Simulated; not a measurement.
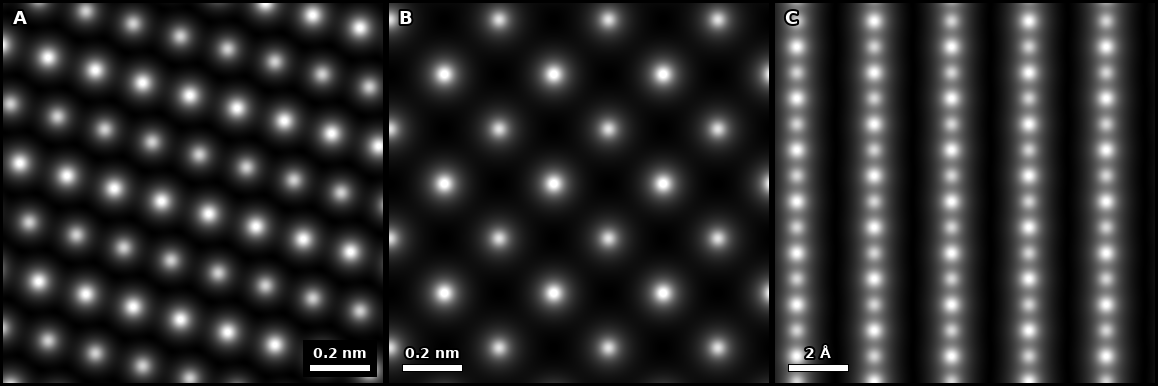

Three views of ThI$_{2}$ (Fm-3m, No. 225) along different zone axes. Computed as the sum of neutral-atom potentials (tabulated electron scattering factors, B = 0.5 Å²) projected along the beam and smoothed by 0.25 Å; brighter is more positive. The display is stretched by a gamma of 0.7; percentages refer to the linear signal. Atomic positions: the input geometry of a calculation; the starting structure was generated, so it need not be a known form of this composition.

```cif
data_structure
_symmetry_space_group_name_H-M 'Fm-3m'
_symmetry_Int_Tables_number 225
_cell_length_a 7.4847
_cell_length_b 7.4847
_cell_length_c 7.4847
_cell_angle_alpha 90.000
_cell_angle_beta 90.000
_cell_angle_gamma 90.000
_cell_volume 419.30
loop_
_atom_site_label
_atom_site_type_symbol
_atom_site_symmetry_multiplicity
_atom_site_Wyckoff_symbol
_atom_site_fract_x
_atom_site_fract_y
_atom_site_fract_z
_atom_site_occupancy
Th1 Th 4 a 0.00000 0.00000 0.00000 1
I1 I 8 c 0.25000 0.75000 0.75000 1
```

Q: Match the panels to the zone axes [001], [210] and [221].

A is [210]: projected cell 1.67 × 3.74 Å, 90°, plane group p2mm. B is [001]: projected cell 3.74 × 3.74 Å, 90°, plane group p4mm. C is [221]: projected cell 1.76 × 2.79 Å, 108°, plane group c2mm.

A run of the PBEsol single point behind this (3 atoms in its input) took 14 s of wall time on 4 threads of Arm Neoverse N1. The command was `dft run input.yaml --threads 4 --pin off --max-ram 4096MiB --backend cpu --events-out ev --progress --plain --runs-dir out`. The host was shared with other jobs. The program was a development build.
